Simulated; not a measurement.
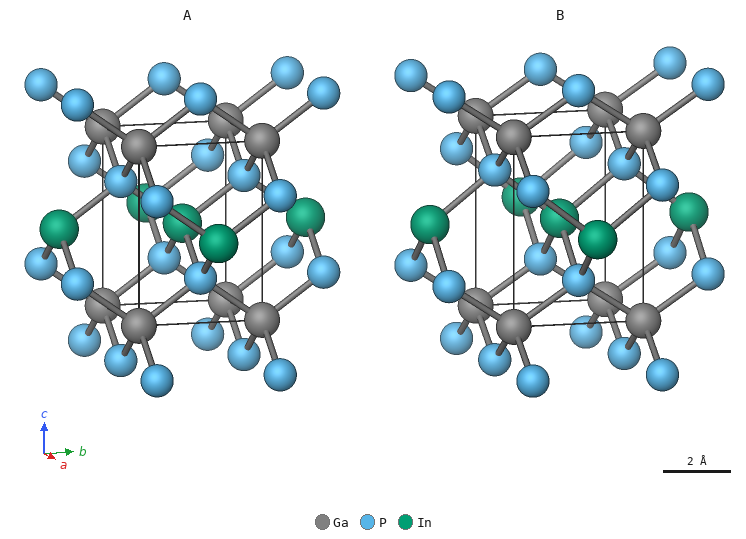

Two geometries of crystalline InGaP₂ (a generated structure, set up in P-4m2), drawn at one scale. One is the start of a relaxation, the other its converged end. The picture is a ball-and-stick view of the cell of the calculation, seen slightly off an axis.

Method: DFT, PBE, plane waves, PAW. Settings: plane-wave cutoff 420 eV; k-point mesh 6 × 6 × 4; occupations fermi dirac; smearing width 0.02 eV; no spin polarisation; cell and atoms relaxed; force threshold 0.005 eV/Å.

> Which one is relaxed?

Structure B is the relaxed one. After 4 accepted moves (6 points after the start) the energy has fallen by 212 meV per atom. Largest force component: 2.2 eV/Å at the start, 0.0019 eV/Å at the end. The pressure goes from 16.81 to 0.01 GPa. The SCF was repeated twice at an unchanged geometry on a basis and grid sized afresh for the cell, which shifted the energy by 1.4 meV per atom at most. The largest moves relative to the cell, 0.12 Å, are those of P atoms. In and Ga stay in place. The volume changes by +17.2 %, with a = b 3.845 → 4.044 Å (+5.2 %), c 5.437 → 5.760 Å (+5.9 %). Some distances before and after: In–P 2.354 → 2.554 Å, Ga–P 2.354 → 2.415 Å. Bond angles that change, for instance: In–P–In 109.5° → 104.7°, P–In–P 109.5° → 104.7°, Ga–P–Ga 109.5° → 113.7°. The space group stays P-4m2 (No. 115).

The PBE relaxation behind this (4 atoms in its input) took 20 s of wall time on 2 threads of Arm Neoverse V1. Command: `dft run input.yaml --threads 2 --pin off --max-ram 2211MiB --backend cpu --events-out ev --progress --plain --runs-dir out`. The host was shared, so the time is rough. The program was a development build.
